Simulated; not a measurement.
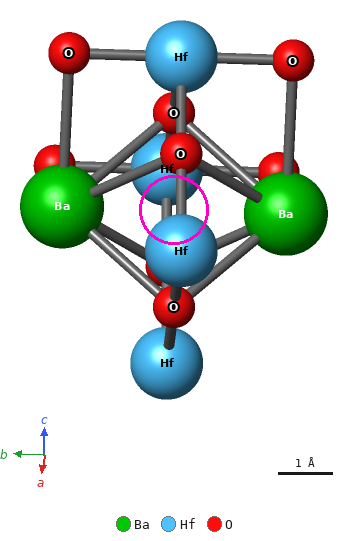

Perfect BaHfO3. A ball-and-stick model of the atoms within 3.8 Å of one point, seen from a free direction.

Theory: DFT, PBEsol, PAW, plane waves. Set-up: plane-wave cutoff 420 eV; k-point mesh 1 × 1 × 1; mesh shifted by (0.25, 0.25, 0.25); no spin polarisation. Fermi-Dirac smearing of 0.01 eV. The axes drawn are those of the host's conventional cell.

An extra oxygen atom is put between the host's atoms (an interstitial) at the ringed place, in charge state 0. The supercell has 40 sites, and the atoms are relaxed at the host's cell.

**How do the neighbours respond?**

The O atom starts with 4 O at 2.07 to 2.08 Å, 2 Ba at 2.08 Å around its place and ends with 1 O at 1.45 Å. Of the host's atoms, an oxygen atom moves furthest from its site, by 0.72 Å. The O atom itself moves about 1.35 Å from where it was put, the exact value depending on how a shift of the host is counted.

The relaxed defect, seen from the same direction:

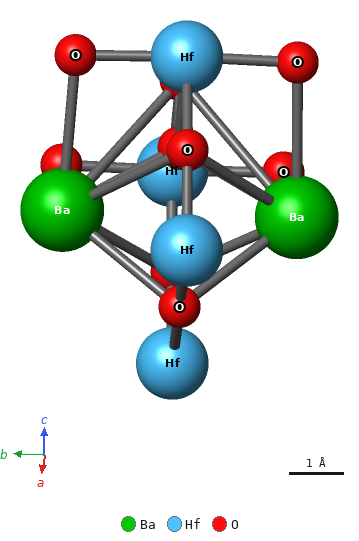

Limits of the set-up: the periodic images lie only 8.3 Å apart, so the values are limited by the cell's size.

The PBEsol relaxation behind this (41 atoms in its input) took 69 s on 8 threads of Intel Xeon Platinum 8488C. Command: `dft run in.yaml --threads 8 --pin off --max-ram 13300MiB --runs-dir r --events-out ev --progress --plain`. The machine was shared with other jobs. The program was a development build.
